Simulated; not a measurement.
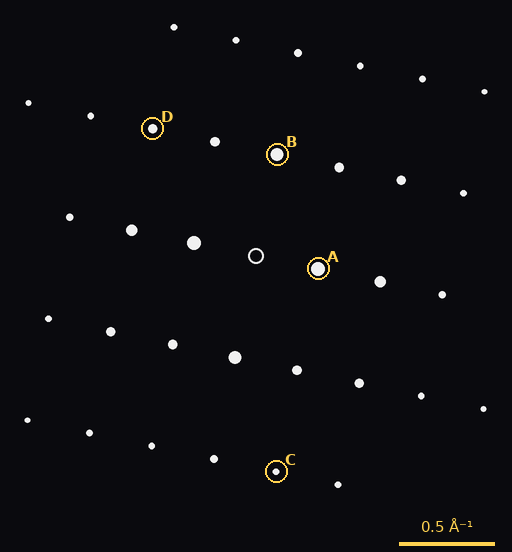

Simulated selected-area electron diffraction pattern (200 kV, kinematic approximation, thin crystal, B = 1 Å² for all atoms). The zone axis points towards the electron source and the pattern is seen from the source side.

The sample is ThN, space group Fm-3m (No. 225), a = 5.177 Å. Structure: coordinates from a relaxation at fixed volume with the program, DFT PBE, scalar-relativistic, plane waves, PAW; the starting structure was generated, so it need not be a known form of this composition.

```
Th N
1.0
     5.17712    0.00000    0.00000
     0.00000    5.17712    0.00000
     0.00000    0.00000    5.17712
Th N
4 4
Direct
  0.00000 0.00000 0.50000
  0.00000 0.50000 0.00000
  0.50000 0.00000 0.00000
  0.50000 0.50000 0.50000
  0.00000 0.00000 0.00000
  0.00000 0.50000 0.50000
  0.50000 0.00000 0.50000
  0.50000 0.50000 0.00000
```

Spot A is indexed -1 1 1 and spot B 0 -2 2.

> Give hkl for C, D.

C = A − 2B = -1 5 -3 (d = 0.875 Å). D = −2A + B = 2 -4 0 (d = 1.158 Å).

> Give [uvw].

The cross product of A and B is parallel to [211]; every spot obeys hu + kv + lw = 0.

> What are the spacings of A and B and the angle between them?

d(A) = 2.989 Å, d(B) = 1.830 Å, and the angle is 90.0°.

Run time: the PBE fixed-volume relaxation behind this (2 atoms in its input) needed 8.6 s on 2 threads (processor not recorded). The program was a development build.
